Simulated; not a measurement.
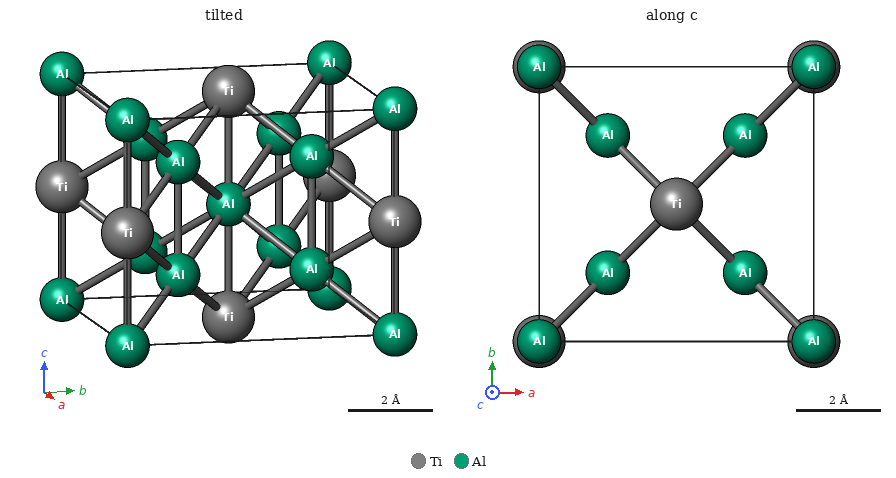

Ball-and-stick drawing of the structure, looking slightly off an axis and along the c axis. The frame is the conventional unit cell; atoms at its boundary are shown with their periodic copies. Cell: a = 6.59 Å, b = 6.59 Å, c = 5.48 Å, α = 90.00°, β = 90.00°, γ = 90.00°.

The cell started as a random cell made by a generator, so it need not be a real form of the compound. Earlier steps of the study may have refined or changed the cell and positions. A calculation with the program used it as input.

**What structure is drawn here?**

The formula is TiAl₅. The symmetry is that of I4/mmm (No. 139), on a body-centred tetragonal lattice. Content of the cell: 2 Ti, 10 Al (Z = 2). The coordination shell of Ti holds ten Al at about 2.7 Å. Al takes two kinds of site: 8f with four Al and two Ti (about 2.7 Å to Al, 2.7 Å to Ti); 2a with eight Al and two Ti (about 2.7 Å to Al, 2.7 Å to Ti). The bonds build a three-dimensional framework.

All computed values are from DFT PBE, scalar-relativistic, plane waves, PAW. Settings: a cutoff energy of 420 eV, k-points about 0.15 Å⁻¹ apart, Gaussian smearing of 0.1 eV, no spin polarisation.

**Is it conducting or gapped at this level?**

No gap: in this calculation bands cross the Fermi level.

**Give the Bader charge of each element.**

Ti +0.73 e; Al -0.15 e.

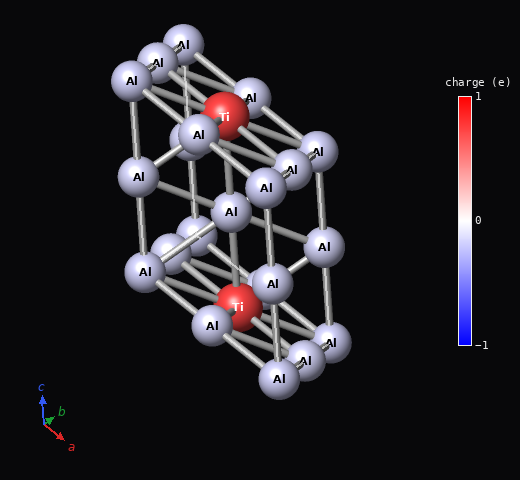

The atoms coloured by those charges. The run's cell of 6 atoms is drawn, so axes and origin can differ from the first picture.

**Do the forces and the stress vanish for this geometry?**

Yes. All forces vanish to within 0.01 eV/Å. The pressure is 0.0 GPa, close to zero.

The PBE single point behind this (6 atoms in its input) took 1.8 min on one thread of Arm Neoverse V1, with a peak memory of 0.62 GiB. The command was `dft run input.yaml --threads 1 --pin off --max-ram 2560MiB --backend cpu --events-out ev --progress --plain --runs-dir out`. The host was shared, and the program was a development build.
